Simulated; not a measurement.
System: antifluorite-type Li2S, space group Fm-3m (No. 225), 3 atoms in the primitive cell, relaxed with r2SCAN; unstrained, cubic a = 5.691 Å. All lengths are scaled by the strain listed; symmetry fixes the atoms. Points keep the names and reduced coordinates of the unstrained primitive cell. Method: PBE, built-in PAW set, no spin polarisation, no spin-orbit coupling, 8×8×8 k mesh, 420 eV cutoff.

At 0 % the lowest conduction levels at the points plotted lie 3.39 eV (X), 4.29 eV (Γ), 4.59 eV (U) and 5.48 eV (W) above the valence top at Γ.

> How does each level move from −4.92 % to +4.86 %?

X rises by 0.20 eV, Γ falls by 1.52 eV, U falls by 0.14 eV and W falls by 0.38 eV. Straight lines through the points have slopes of +20 at X, −153 at Γ, −16 at U and −39 at W (meV for each 1 % of strain). The points bend away from straight lines by up to 0.04 eV, so these are means over the range. The lowest is the one at X, over the whole range, so among these points the gap stays indirect.

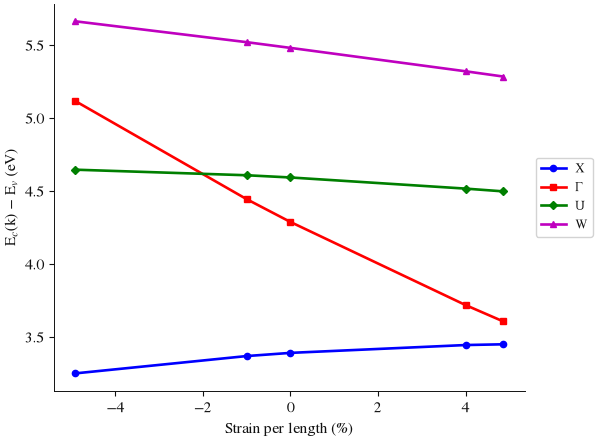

Lowest conduction level at each named k point, counted from the valence-band top at Γ. The names follow the standardised cell of this lattice; in reduced coordinates of the cell that was run, X is (0.5, 0, 0.5), U is (0.625, 0.25, 0.625) and W is (0.5, 0.25, 0.75).

| strain | X (eV) | Γ (eV) | U (eV) | W (eV) |
| --- | --- | --- | --- | --- |
| −4.92 % | 3.25 | 5.12 | 4.64 | 5.66 |
| −1 % | 3.37 | 4.44 | 4.61 | 5.52 |
| 0 % | 3.39 | 4.29 | 4.59 | 5.48 |
| +4 % | 3.44 | 3.72 | 4.51 | 5.32 |
| +4.86 % | 3.45 | 3.60 | 4.50 | 5.28 |

LDA, GGA and most meta-GGA functionals understate gaps. The cell was built by a generator and needn't be a form met in nature.

Run times: 5 timed runs behind this (PBE single point; inputs of 3 atoms) took 0.45 to 2.2 s of wall time each (median 0.83 s), on 2 to 4 threads of Arm Neoverse V1 (where recorded). Launch command of the longest: `dft run input.yaml --threads 4 --pin off --max-ram 3686MiB --backend cpu --events-out ev --progress --plain --runs-dir out`. Some hosts were shared with other jobs. The program was a development build.
